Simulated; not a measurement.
LuBr3

The calculation's input:

```
crystal:
  lattice:
    - [3.5322944421, 0.0, 0.0]
    - [0.0, 3.5322944421, 0.0]
    - [0.0, 0.0, 8.3913407631]
  atoms:
    - { symbol: Lu, position: [0.0, 0.0, 0.0] }
    - { symbol: Br, position: [0.5, 0.5, 0.8064069212] }
    - { symbol: Br, position: [0.0, 0.0, 0.5] }
    - { symbol: Br, position: [0.5, 0.5, 0.1935930788] }
basis:
  ecutwfc: 420
kpoints:
  mp_grid: { grid: [14, 14, 6] }
hamiltonian:
  xc: pbe
scf:
  occupations: { method: gaussian, width: 0.1 }
output:
  forces: true
  stress: true
  eigenvalues: true
  write_density: true
  write_potential: true
  elf: true
  volumetric_format: npy
relax:
  adjacent_minimum: "off"
  f_tol: 0.01
  max_steps: 80
  cell: { stress_tol: 0.05 }
```

Launched as:

```sh
dft run input.yaml --threads 1 --pin off --max-ram 2560MiB --backend cpu --events-out ev --progress --plain --runs-dir out
```

Below, planes, directions and counts refer to the conventional cell (a = 3.62 Å, b = 3.62 Å, c = 7.78 Å, α = 90.00°, β = 90.00°, γ = 90.00°).

The fields are those of the run's last geometry, not of the input's.

Space group P4/mmm; a structure generated by program, which may or may not match a known phase.

The calculation used DFT PBE, scalar-relativistic, plane waves, PAW.

Core electrons are frozen (PAW), and the valence fields are smoothed inside the atomic spheres.

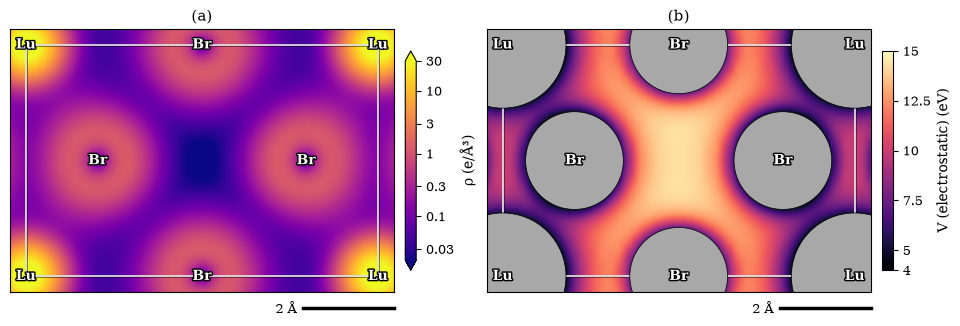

Figure 1. (a) valence charge density (pseudo); (b) electrostatic potential (local pseudopotential plus Hartree) felt by an electron on the (110) plane of the conventional cell. Grey discs cover the atomic cores in the potential map.

Q: Describe what can be read from this map.

A:
- Atoms in the plane: Lu and Br.
- Lu–Br (3.01 Å): ρ at the midpoint is about 0.2 e/Å³.
- Between the atoms the lowest density in this plane is 0.01 e/Å³.
- Outside the cores the potential energy rises away from the atoms and is highest about 2.1 Å from the nearest atoms; its zero is arbitrary.

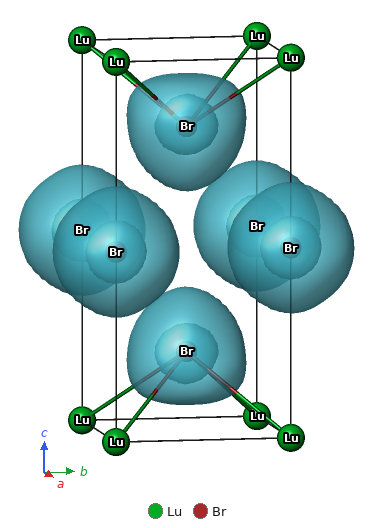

Figure 2. Isosurface of the ELF at 0.7 (cyan), seen slightly off an axis. Only the valence region is drawn (cores and ρ < 0.01 e/Å³ removed). Sticks mark near contacts.

Q: Identify the bonds, lone pairs and shells in this picture.

A: The surface consists of three regions wrapped around Br (the valence shell of each), counted in one cell of 4 atoms. Regions shared between cells count once. Profiles from the grid: Lu–Br (3.01 Å): the ELF is about 0.30 at the midpoint.

Q: Does the calculation give a band gap?

A: It has no gap at the Fermi level at this level of theory.

Cost: the PBE cell relaxation behind this (4 atoms in its input) took 9.3 min of wall time on one thread of Intel Xeon at 2.5 GHz (Skylake/Cascade Lake), with a peak memory of 0.63 GiB. The host was shared, and the program was a development build.
